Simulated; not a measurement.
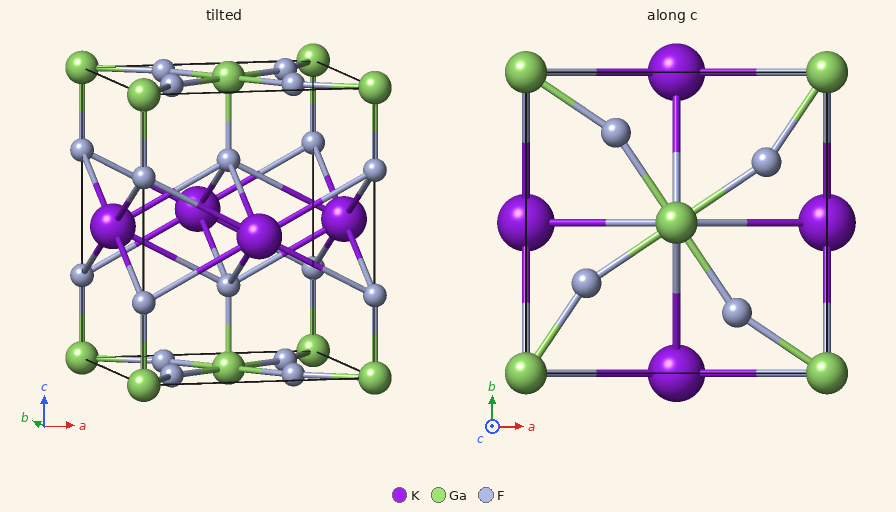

This ball-and-stick model is shown slightly off an axis and along the c axis. One conventional unit cell is framed, with atoms on its boundary repeated. Cell: a = 5.07 Å, b = 5.07 Å, c = 6.20 Å, α = 90.00°, β = 90.00°, γ = 90.00°.

The geometry is that of a generated cell, made by putting these elements into a known structure type (the compound may or may not exist in this form), without relaxation. The program was used for an electronic-structure calculation on it.

Q: What can be read from this drawing?

A: Formula: KGaF₄. Its lattice is primitive tetragonal, its space group P4/mbm (No. 127). The cell has 12 atoms, namely 2 K, 2 Ga, 8 F. Neighbours within bonding distance: K 8, Ga 6 and F 2 to 5 (mean 3.5).

Results below were computed with DFT, PAW plane waves, r2SCAN; the settings were a kinetic-energy cutoff of 500 eV, k-points on a 5×5×4 grid, Fermi-Dirac smearing of 0.1 eV, no spin polarisation.

Q: Does it come out as a metal, or with a gap?

A: An insulator at this level, with a gap of 7.30 eV on the k-mesh.

Q: What net charge does each kind of atom have (Bader)?

A: K +0.92 e; Ga +2.25 e; F -0.79 e.

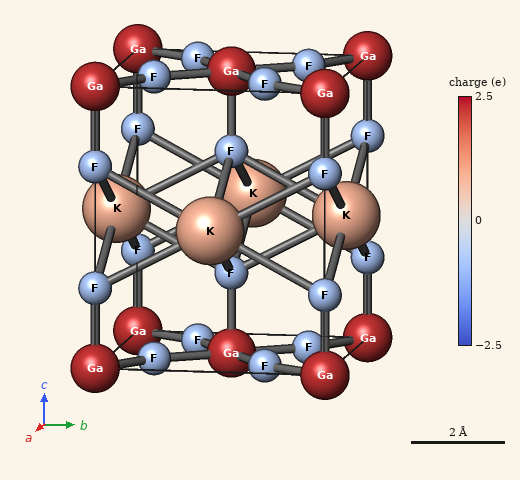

The atoms coloured by those charges. The run's cell of 12 atoms is drawn.

Q: Do the forces and the stress vanish for this geometry?

A: No. The largest force is 2.30 eV/Å, on F. The pressure is 13.0 GPa, so the cell would expand.

Cost: the run behind this (12 atoms in its input) took 1.9 min on one thread (processor not recorded). The program was a development build.
